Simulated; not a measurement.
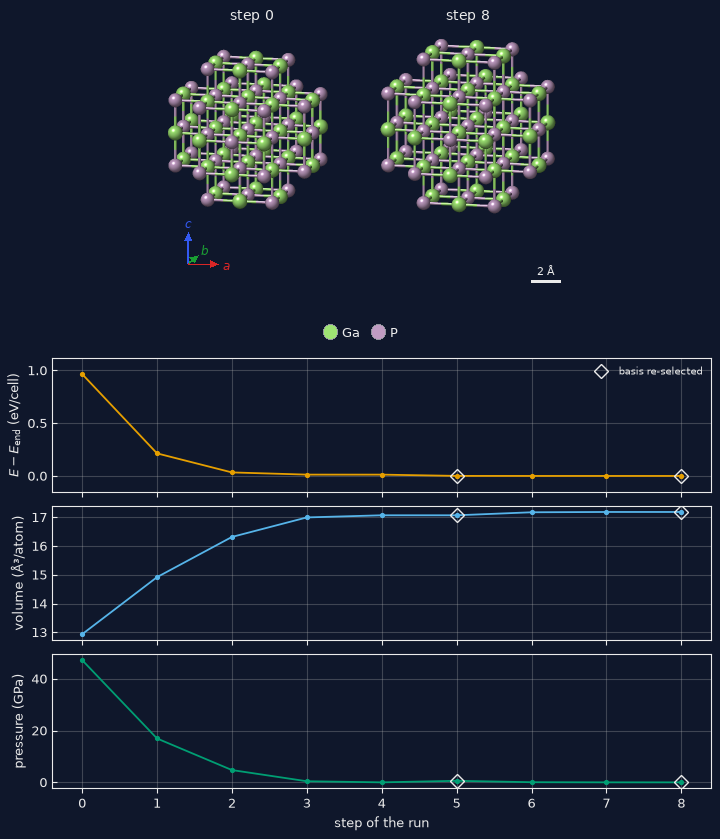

First and last geometry of a relaxation of crystalline GaP (a generated structure, set up in Fm-3m), with the history of the run. Style: ball-and-stick. Shown: the conventional cell (4 times the calculation's cell), slightly off an axis. Lengths and directions refer to the drawn axes.

Case: cell and atoms relaxed from a first guess.

The calculation used DFT, PBE, PAW with the program's default frozen-core files, scalar-relativistic.

Input file:
```yaml
crystal:
  lattice:
    - [0.0, 2.3472160896, 2.3472160896]
    - [2.3472160896, 0.0, 2.3472160896]
    - [2.3472160896, 2.3472160896, 0.0]
  atoms:
    - { symbol: Ga, position: [0.0, 0.0, 0.0] }
    - { symbol: P, position: [0.5, 0.5, 0.5] }
kpoints:
  mp_grid: { grid: [12, 12, 12] }
scf:
  occupations: { method: fermi_dirac, width: 0.05 }
hamiltonian:
  xc: pbe
  pseudopotentials: { kind: paw }
output:
  forces: true
  stress: true
relax:
  f_tol: 0.005
  max_steps: 80
  cell: {}
```

Run as
```bash
dft run input.yaml --threads 1 --pin off --max-ram 2048MiB --backend cpu --events-out ev --progress --plain --runs-dir out
```

**Read the history and describe the run.**

It converged. Over 6 accepted moves (8 points after the start) the energy falls by 0.966 eV per cell of the calculation. All forces vanish by symmetry, so only the cell relaxes. Pressure: 47.23 GPa at the start and 0.00 GPa at the end. At 2 points the geometry stayed and the basis and grid were re-selected for the new cell (energy shift of 12.0 meV per cell of the calculation at most each time). No atom moves by more than 0.005 Å relative to the cell. The drawn cell changes as follows: a = b = c 4.694 → 5.161 Å (+9.9 %); the volume changes by +32.9 %. Among the contacts that change: Ga1–P2 2.347 → 2.580 Å. The space group stays Fm-3m (No. 225). The run took about 17 core-seconds on a shared host.
